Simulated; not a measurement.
System: GdAg, space group Pm-3m (No. 221) (cell built by us, not taken from a database).

Structure:
```xyz
2
Lattice="3.6600 0.0000 0.0000 0.0000 3.6600 0.0000 0.0000 0.0000 3.6600" Properties=species:S:1:pos:R:3 pbc="T T T"
Gd    0.0000    0.0000    0.0000
Ag    1.8300    1.8300    1.8300
```

Method: plane-wave density functional theory, PAW datasets, Gaussian smearing 0.05 eV: exchange couplings of a collinear magnet by the force theorem, energy is minus the sum of J e_i.e_j over ordered pairs of unit vectors (each pair twice, positive J parallel). Level: LDA+U, collinear spin. Hubbard U_eff: Gd 4 eV. The state reached is ferromagnetic.

```csv
setting,value
PAW set,soft_2
wave cutoff,420 eV
k mesh,8×8×8
```

What does the calculation give for the exchange couplings J of atom 1 (Gd) to its nearest 10 shells of magnetic neighbours? The cases: 3.66 Å; 5.18 Å; 6.34 Å; 7.32 Å; 8.18 Å; 8.96 Å; 10.35 Å; 10.98 Å 1; 10.98 Å 2; 11.57 Å.

The nearest shell has J = −0.535 meV, which favours antiparallel moments. The least value, −0.535 meV, is that of 3.66 Å, and the largest, 0.854 meV, that of 6.34 Å. In rising order: 3.66 Å (−0.535), 10.98 Å 1 (−0.380), 5.18 Å (−0.340), 8.96 Å (−0.213), 11.57 Å (−0.050), 8.18 Å (−0.044), 10.35 Å (−0.020), 10.98 Å 2 (0.042), 7.32 Å (0.394), 6.34 Å (0.854), in meV. The number of such neighbours is 6 for 3.66 Å, 12 for 5.18 Å, 8 for 6.34 Å, 6 for 7.32 Å, 24 for 8.18 Å, 24 for 8.96 Å, 12 for 10.35 Å, 6 for 10.98 Å 1, 24 for 10.98 Å 2 and 24 for 11.57 Å. The partner atom is 1 in every case.

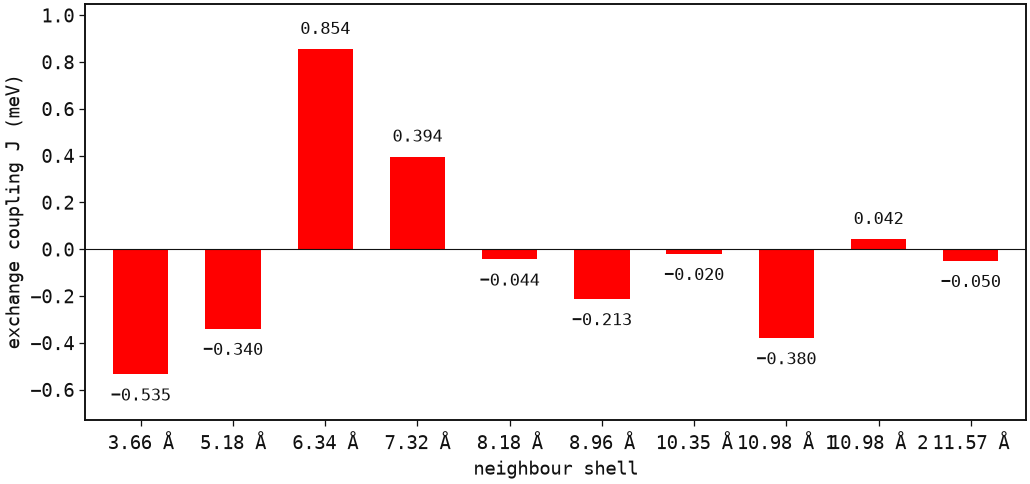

Note: a known weakness of the program can leave such a cell on a higher state; couplings not converged in the mesh; filled bands differ between k-points; no spin-orbit coupling, which matters for these elements; not tested for a lower state; state of the open shells carried from another run.

The run behind this (2 atoms in its input, 2 SCF iterations) took 66 s of wall time on 4 threads of Intel Xeon at 2.5 GHz (Skylake/Cascade Lake), with a peak memory of 1.3 GiB. Command: `dft run input.yaml --threads 4 --pin off --max-ram 9216MiB --backend cpu --events-out ev --progress --plain --runs-dir out`. The host was shared with other jobs. The program was a development build.
